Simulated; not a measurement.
**Si128C127 (charge +2): single-point calculation (part 3 of 3)**

Continued. System: Si128C127 (defect cell, 255 atoms in the cell, total charge +2). Method: DFT, HSE06, PAW, plane waves; cutoff 420 eV, 1×1×1 k-mesh, Fermi–Dirac smearing of 0.01 eV.

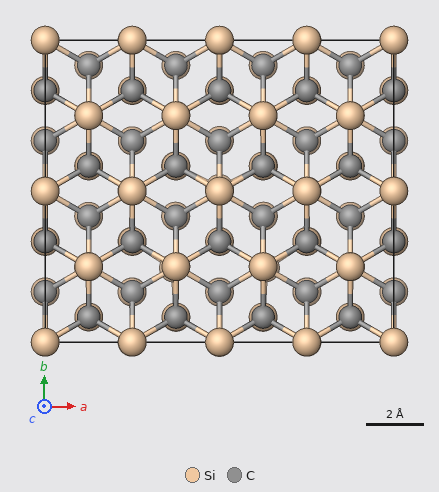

*The structure as given in the input (ball-and-stick view of the cell of the calculation, along the c axis).*

## Input file
```yaml
crystal:
  lattice:
    - [12.312272, 0.000000, 0.000000]
    - [0.000000, 10.662740, 0.000000]
    - [0.000000, 0.000000, 20.151893]
  atoms:
    - { symbol: Si, position: [0.999911, 0.000162, 0.249577] }
    - { symbol: Si, position: [0.999918, 0.000210, 0.750193] }
    - { symbol: Si, position: [0.249810, 0.999819, 0.249524] }
    - { symbol: Si, position: [0.249916, 0.999960, 0.750167] }
    - { symbol: Si, position: [0.124652, 0.250332, 0.249533] }
    - { symbol: Si, position: [0.124798, 0.250386, 0.750160] }
    - { symbol: Si, position: [0.999907, 0.500402, 0.249511] }
    - { symbol: Si, position: [0.999913, 0.500380, 0.750233] }
    - { symbol: Si, position: [0.499908, 0.999545, 0.249353] }
    - { symbol: Si, position: [0.499925, 0.999854, 0.750286] }
    - { symbol: Si, position: [0.374987, 0.250195, 0.248664] }
    - { symbol: Si, position: [0.374963, 0.250173, 0.750313] }
    - { symbol: Si, position: [0.249418, 0.500453, 0.249355] }
    - { symbol: Si, position: [0.249706, 0.500301, 0.750278] }
    - { symbol: Si, position: [0.124767, 0.750260, 0.249535] }
    - { symbol: Si, position: [0.124824, 0.750259, 0.750214] }
    - { symbol: Si, position: [0.750030, 0.999826, 0.249525] }
    - { symbol: Si, position: [0.749913, 0.999980, 0.750151] }
    - { symbol: Si, position: [0.624866, 0.250203, 0.248651] }
    - { symbol: Si, position: [0.624890, 0.250170, 0.750310] }
    - { symbol: Si, position: [0.499928, 0.499949, 0.248631] }
    - { symbol: Si, position: [0.499919, 0.500001, 0.750326] }
    - { symbol: Si, position: [0.374639, 0.750133, 0.249484] }
    - { symbol: Si, position: [0.374730, 0.750003, 0.750206] }
    - { symbol: Si, position: [0.875189, 0.250356, 0.249526] }
    - { symbol: Si, position: [0.875012, 0.250363, 0.750149] }
    - { symbol: Si, position: [0.750390, 0.500471, 0.249352] }
    - { symbol: Si, position: [0.750139, 0.500279, 0.750279] }
    - { symbol: Si, position: [0.625205, 0.750145, 0.249489] }
    - { symbol: Si, position: [0.625110, 0.749993, 0.750205] }
    - { symbol: Si, position: [0.875057, 0.750265, 0.249533] }
    - { symbol: Si, position: [0.875023, 0.750267, 0.750210] }
    - { symbol: Si, position: [0.999905, 0.166749, 0.124712] }
    - { symbol: Si, position: [0.999888, 0.166604, 0.625302] }
    - { symbol: Si, position: [0.249874, 0.166816, 0.124646] }
    - { symbol: Si, position: [0.248794, 0.166120, 0.625289] }
    - { symbol: Si, position: [0.124805, 0.416844, 0.124650] }
    - { symbol: Si, position: [0.124507, 0.417104, 0.625379] }
    - { symbol: Si, position: [0.999894, 0.666877, 0.124660] }
    - { symbol: Si, position: [0.999900, 0.667027, 0.625271] }
    - { symbol: Si, position: [0.499894, 0.166681, 0.124497] }
    - { symbol: Si, position: [0.499935, 0.165574, 0.625641] }
    - { symbol: Si, position: [0.374766, 0.416885, 0.124489] }
    - { symbol: Si, position: [0.373878, 0.417469, 0.625640] }
    - { symbol: Si, position: [0.249785, 0.666895, 0.124649] }
    - { symbol: Si, position: [0.249446, 0.667088, 0.625394] }
    - { symbol: Si, position: [0.124830, 0.916819, 0.124697] }
    - { symbol: Si, position: [0.124618, 0.916708, 0.625277] }
    - { symbol: Si, position: [0.749913, 0.166811, 0.124634] }
    - { symbol: Si, position: [0.750950, 0.166154, 0.625248] }
    - { symbol: Si, position: [0.625029, 0.416892, 0.124487] }
    - { symbol: Si, position: [0.625920, 0.417432, 0.625650] }
    - { symbol: Si, position: [0.499903, 0.666794, 0.124611] }
    - { symbol: Si, position: [0.499908, 0.668037, 0.625343] }
    - { symbol: Si, position: [0.374851, 0.916770, 0.124663] }
    - { symbol: Si, position: [0.374773, 0.916562, 0.625425] }
    - { symbol: Si, position: [0.874987, 0.416849, 0.124645] }
    - { symbol: Si, position: [0.875292, 0.417077, 0.625381] }
    - { symbol: Si, position: [0.750005, 0.666896, 0.124647] }
    - { symbol: Si, position: [0.750358, 0.667086, 0.625400] }
    - { symbol: Si, position: [0.624943, 0.916771, 0.124659] }
    - { symbol: Si, position: [0.625050, 0.916555, 0.625411] }
    - { symbol: Si, position: [0.874956, 0.916821, 0.124695] }
    - { symbol: Si, position: [0.875172, 0.916738, 0.625278] }
    - { symbol: Si, position: [0.124769, 0.083407, 0.374635] }
    - { symbol: Si, position: [0.124914, 0.083472, 0.875042] }
    - { symbol: Si, position: [0.999913, 0.333860, 0.374561] }
    - { symbol: Si, position: [0.999926, 0.333489, 0.875019] }
    - { symbol: Si, position: [0.374916, 0.082022, 0.374307] }
    - { symbol: Si, position: [0.374924, 0.083466, 0.875070] }
    - { symbol: Si, position: [0.248822, 0.334256, 0.374305] }
    - { symbol: Si, position: [0.249900, 0.333505, 0.875074] }
    - { symbol: Si, position: [0.124516, 0.583911, 0.374665] }
    - { symbol: Si, position: [0.124914, 0.583548, 0.875063] }
    - { symbol: Si, position: [0.999928, 0.833645, 0.374714] }
    - { symbol: Si, position: [0.999945, 0.833529, 0.875063] }
    - { symbol: Si, position: [0.624954, 0.082024, 0.374304] }
    - { symbol: Si, position: [0.624954, 0.083473, 0.875066] }
    - { symbol: Si, position: [0.499970, 0.333424, 0.368666] }
    - { symbol: Si, position: [0.499946, 0.333487, 0.875097] }
    - { symbol: Si, position: [0.373781, 0.583988, 0.374285] }
    - { symbol: Si, position: [0.374908, 0.583502, 0.875077] }
    - { symbol: Si, position: [0.249693, 0.833318, 0.374551] }
    - { symbol: Si, position: [0.249937, 0.833506, 0.875030] }
    - { symbol: Si, position: [0.875100, 0.083427, 0.374635] }
    - { symbol: Si, position: [0.874958, 0.083471, 0.875039] }
    - { symbol: Si, position: [0.751052, 0.334281, 0.374316] }
    - { symbol: Si, position: [0.749984, 0.333497, 0.875067] }
    - { symbol: Si, position: [0.626067, 0.584009, 0.374295] }
    - { symbol: Si, position: [0.624962, 0.583495, 0.875077] }
    - { symbol: Si, position: [0.499935, 0.832961, 0.374584] }
    - { symbol: Si, position: [0.499937, 0.833477, 0.875064] }
    - { symbol: Si, position: [0.875325, 0.583943, 0.374666] }
    - { symbol: Si, position: [0.874966, 0.583551, 0.875062] }
    - { symbol: Si, position: [0.750174, 0.833356, 0.374556] }
    - { symbol: Si, position: [0.749946, 0.833506, 0.875027] }
    - { symbol: Si, position: [0.999917, 0.999840, 0.500033] }
    - { symbol: Si, position: [0.999917, 0.000150, 0.999825] }
    - { symbol: Si, position: [0.248997, 0.999665, 0.500277] }
    - { symbol: Si, position: [0.249899, 0.000199, 0.999838] }
    - { symbol: Si, position: [0.124045, 0.249233, 0.500282] }
    - { symbol: Si, position: [0.124915, 0.250098, 0.999832] }
    - { symbol: Si, position: [0.999919, 0.500677, 0.500122] }
    - { symbol: Si, position: [0.999922, 0.500167, 0.999792] }
    - { symbol: Si, position: [0.499951, 0.998946, 0.500551] }
    - { symbol: Si, position: [0.499917, 0.000163, 0.999807] }
    - { symbol: Si, position: [0.367887, 0.245559, 0.501774] }
    - { symbol: Si, position: [0.374891, 0.250153, 0.999793] }
    - { symbol: Si, position: [0.248703, 0.500936, 0.500544] }
    - { symbol: Si, position: [0.249882, 0.500179, 0.999800] }
    - { symbol: Si, position: [0.124624, 0.750411, 0.500086] }
    - { symbol: Si, position: [0.124907, 0.750200, 0.999810] }
    - { symbol: Si, position: [0.750914, 0.999706, 0.500268] }
    - { symbol: Si, position: [0.749935, 0.000192, 0.999833] }
    - { symbol: Si, position: [0.631739, 0.245657, 0.501670] }
    - { symbol: Si, position: [0.624947, 0.250150, 0.999788] }
    - { symbol: Si, position: [0.499886, 0.509304, 0.501755] }
    - { symbol: Si, position: [0.499918, 0.500195, 0.999789] }
    - { symbol: Si, position: [0.375047, 0.751051, 0.500315] }
    - { symbol: Si, position: [0.374930, 0.750178, 0.999820] }
    - { symbol: Si, position: [0.875848, 0.249311, 0.500258] }
    - { symbol: Si, position: [0.874917, 0.250099, 0.999830] }
    - { symbol: Si, position: [0.751098, 0.500916, 0.500553] }
    - { symbol: Si, position: [0.749957, 0.500182, 0.999796] }
    - { symbol: Si, position: [0.624832, 0.751095, 0.500304] }
    - { symbol: Si, position: [0.624904, 0.750178, 0.999821] }
    - { symbol: Si, position: [0.875243, 0.750410, 0.500099] }
    - { symbol: Si, position: [0.874935, 0.750202, 0.999807] }
    - { symbol: C, position: [0.999908, 0.000176, 0.093645] }
    - { symbol: C, position: [0.999919, 0.000321, 0.593535] }
    - { symbol: C, position: [0.249923, 0.000197, 0.093724] }
    - { symbol: C, position: [0.250139, 0.000164, 0.593523] }
    - { symbol: C, position: [0.124939, 0.250125, 0.093718] }
    - { symbol: C, position: [0.125017, 0.250398, 0.593526] }
    - { symbol: C, position: [0.999910, 0.500178, 0.093604] }
    - { symbol: C, position: [0.999910, 0.500335, 0.593586] }
    - { symbol: C, position: [0.499906, 0.000109, 0.093688] }
    - { symbol: C, position: [0.499917, 0.999818, 0.593659] }
    - { symbol: C, position: [0.374920, 0.250151, 0.093734] }
    - { symbol: C, position: [0.376156, 0.250971, 0.593396] }
    - { symbol: C, position: [0.249883, 0.500170, 0.093663] }
    - { symbol: C, position: [0.249754, 0.500275, 0.593675] }
    - { symbol: C, position: [0.124909, 0.750206, 0.093613] }
    - { symbol: C, position: [0.124934, 0.750300, 0.593562] }
    - { symbol: C, position: [0.749885, 0.000195, 0.093715] }
    - { symbol: C, position: [0.749702, 0.000170, 0.593516] }
    - { symbol: C, position: [0.624891, 0.250154, 0.093727] }
    - { symbol: C, position: [0.623667, 0.250978, 0.593370] }
    - { symbol: C, position: [0.499908, 0.500117, 0.093725] }
    - { symbol: C, position: [0.499904, 0.498411, 0.593390] }
    - { symbol: C, position: [0.374931, 0.750110, 0.093711] }
    - { symbol: C, position: [0.374886, 0.749792, 0.593547] }
    - { symbol: C, position: [0.874886, 0.250129, 0.093716] }
    - { symbol: C, position: [0.874816, 0.250399, 0.593514] }
    - { symbol: C, position: [0.749936, 0.500175, 0.093657] }
    - { symbol: C, position: [0.750078, 0.500273, 0.593683] }
    - { symbol: C, position: [0.624885, 0.750107, 0.093706] }
    - { symbol: C, position: [0.624950, 0.749786, 0.593541] }
    - { symbol: C, position: [0.874906, 0.750207, 0.093613] }
    - { symbol: C, position: [0.874896, 0.750322, 0.593577] }
    - { symbol: C, position: [0.999919, 0.000280, 0.343561] }
    - { symbol: C, position: [0.999927, 0.000190, 0.843656] }
    - { symbol: C, position: [0.249938, 0.000118, 0.343595] }
    - { symbol: C, position: [0.249963, 0.000249, 0.843615] }
    - { symbol: C, position: [0.124890, 0.250177, 0.343600] }
    - { symbol: C, position: [0.124998, 0.250121, 0.843615] }
    - { symbol: C, position: [0.999901, 0.500279, 0.343519] }
    - { symbol: C, position: [0.999922, 0.500167, 0.843692] }
    - { symbol: C, position: [0.499919, 0.999758, 0.343519] }
    - { symbol: C, position: [0.499926, 0.000183, 0.843673] }
    - { symbol: C, position: [0.374593, 0.249888, 0.344510] }
    - { symbol: C, position: [0.374957, 0.250170, 0.843661] }
    - { symbol: C, position: [0.249675, 0.500269, 0.343487] }
    - { symbol: C, position: [0.249959, 0.500144, 0.843684] }
    - { symbol: C, position: [0.124868, 0.750281, 0.343531] }
    - { symbol: C, position: [0.124948, 0.750204, 0.843681] }
    - { symbol: C, position: [0.749903, 0.000137, 0.343586] }
    - { symbol: C, position: [0.749887, 0.000257, 0.843605] }
    - { symbol: C, position: [0.625277, 0.249890, 0.344468] }
    - { symbol: C, position: [0.624903, 0.250173, 0.843661] }
    - { symbol: C, position: [0.499919, 0.500515, 0.344479] }
    - { symbol: C, position: [0.499924, 0.500122, 0.843671] }
    - { symbol: C, position: [0.374897, 0.750017, 0.343563] }
    - { symbol: C, position: [0.375001, 0.750109, 0.843635] }
    - { symbol: C, position: [0.874937, 0.250179, 0.343588] }
    - { symbol: C, position: [0.874852, 0.250108, 0.843601] }
    - { symbol: C, position: [0.750148, 0.500298, 0.343488] }
    - { symbol: C, position: [0.749890, 0.500138, 0.843687] }
    - { symbol: C, position: [0.624942, 0.750030, 0.343569] }
    - { symbol: C, position: [0.624853, 0.750106, 0.843635] }
    - { symbol: C, position: [0.874952, 0.750313, 0.343521] }
    - { symbol: C, position: [0.874913, 0.750208, 0.843679] }
    - { symbol: C, position: [0.999909, 0.166817, 0.218948] }
    - { symbol: C, position: [0.999906, 0.166925, 0.718923] }
    - { symbol: C, position: [0.249919, 0.166808, 0.219235] }
    - { symbol: C, position: [0.250194, 0.167001, 0.718793] }
    - { symbol: C, position: [0.124833, 0.416826, 0.218890] }
    - { symbol: C, position: [0.124892, 0.416920, 0.718983] }
    - { symbol: C, position: [0.999901, 0.666910, 0.218864] }
    - { symbol: C, position: [0.999913, 0.666941, 0.718981] }
    - { symbol: C, position: [0.499907, 0.166661, 0.219064] }
    - { symbol: C, position: [0.499915, 0.166780, 0.718920] }
    - { symbol: C, position: [0.374796, 0.416853, 0.219047] }
    - { symbol: C, position: [0.374926, 0.416782, 0.718927] }
    - { symbol: C, position: [0.249839, 0.666870, 0.218889] }
    - { symbol: C, position: [0.249858, 0.666822, 0.718991] }
    - { symbol: C, position: [0.124885, 0.916900, 0.218922] }
    - { symbol: C, position: [0.124940, 0.916943, 0.718943] }
    - { symbol: C, position: [0.749918, 0.166825, 0.219222] }
    - { symbol: C, position: [0.749611, 0.166994, 0.718765] }
    - { symbol: C, position: [0.625011, 0.416856, 0.219036] }
    - { symbol: C, position: [0.624889, 0.416778, 0.718931] }
    - { symbol: C, position: [0.499911, 0.666741, 0.219205] }
    - { symbol: C, position: [0.499909, 0.666375, 0.718819] }
    - { symbol: C, position: [0.374888, 0.916714, 0.218928] }
    - { symbol: C, position: [0.374961, 0.916662, 0.718968] }
    - { symbol: C, position: [0.874960, 0.416842, 0.218887] }
    - { symbol: C, position: [0.874925, 0.416904, 0.718982] }
    - { symbol: C, position: [0.749961, 0.666880, 0.218884] }
    - { symbol: C, position: [0.749966, 0.666806, 0.718995] }
    - { symbol: C, position: [0.624920, 0.916729, 0.218927] }
    - { symbol: C, position: [0.624857, 0.916648, 0.718960] }
    - { symbol: C, position: [0.874917, 0.916900, 0.218912] }
    - { symbol: C, position: [0.874875, 0.916948, 0.718941] }
    - { symbol: C, position: [0.125111, 0.083469, 0.468808] }
    - { symbol: C, position: [0.124947, 0.083489, 0.968976] }
    - { symbol: C, position: [0.999850, 0.333969, 0.468738] }
    - { symbol: C, position: [0.999930, 0.333433, 0.968980] }
    - { symbol: C, position: [0.376271, 0.083941, 0.468499] }
    - { symbol: C, position: [0.374937, 0.083518, 0.968997] }
    - { symbol: C, position: [0.250816, 0.334615, 0.468496] }
    - { symbol: C, position: [0.249934, 0.333480, 0.968999] }
    - { symbol: C, position: [0.124946, 0.583723, 0.468815] }
    - { symbol: C, position: [0.124948, 0.583509, 0.968977] }
    - { symbol: C, position: [0.999932, 0.833615, 0.468821] }
    - { symbol: C, position: [0.999931, 0.833518, 0.968976] }
    - { symbol: C, position: [0.623617, 0.083941, 0.468489] }
    - { symbol: C, position: [0.624918, 0.083516, 0.968993] }
    - { symbol: C, position: [0.499927, 0.333498, 0.969018] }
    - { symbol: C, position: [0.374610, 0.581799, 0.468476] }
    - { symbol: C, position: [0.374943, 0.583499, 0.968998] }
    - { symbol: C, position: [0.250374, 0.833249, 0.468724] }
    - { symbol: C, position: [0.249982, 0.833548, 0.968986] }
    - { symbol: C, position: [0.874751, 0.083556, 0.468803] }
    - { symbol: C, position: [0.874907, 0.083488, 0.968972] }
    - { symbol: C, position: [0.749013, 0.334573, 0.468508] }
    - { symbol: C, position: [0.749921, 0.333481, 0.968996] }
    - { symbol: C, position: [0.625162, 0.581859, 0.468493] }
    - { symbol: C, position: [0.624913, 0.583498, 0.968999] }
    - { symbol: C, position: [0.499932, 0.833138, 0.468805] }
    - { symbol: C, position: [0.499928, 0.833511, 0.968991] }
    - { symbol: C, position: [0.874866, 0.583767, 0.468818] }
    - { symbol: C, position: [0.874917, 0.583509, 0.968978] }
    - { symbol: C, position: [0.749501, 0.833365, 0.468728] }
    - { symbol: C, position: [0.749877, 0.833541, 0.968982] }
  symmetry: { detect: false }
kpoints:
  mp_grid: { grid: [1, 1, 1], shift: [0.25, 0.25, 0.25] }
hamiltonian:
  xc: hse06
total_charge: 2
scf:
  occupations: { method: fermi_dirac, width: 0.01 }
output:
  forces: true
  eigenvalues: true
  populations: true
  charged_corrections: { epsilon: 9.7 }
  eigenstates: { kpoints: [[0.25, 0.25, 0.25]], e_range: [-6.0, 6.0], localisation: true }
```

Launch command:
```bash
dft run in.yaml --threads 32 --pin off --max-ram 171000MiB --runs-dir r --events-out ev --progress --plain --backend cuda --devices 0,
```

## Results in brief

| quantity | value |
| --- | --- |
| outcome | converged |
| electrons treated | 1018 |
| free energy | −113403.5015 eV |
| Fermi energy | 10.109 eV |
| largest force (length of the vector) | 0.240 eV/Å |
| hardware | 1 × NVIDIA GB300 Max-Q, 32 threads of Arm Neoverse-V2, 180 GiB of memory available, shared host |
| wall time | 2.6 min (CPU time 20 min) |
| peak memory | 13 GiB |

## Notes

The k-point mesh may be coarse for a cell of this size, so the results may not be converged.
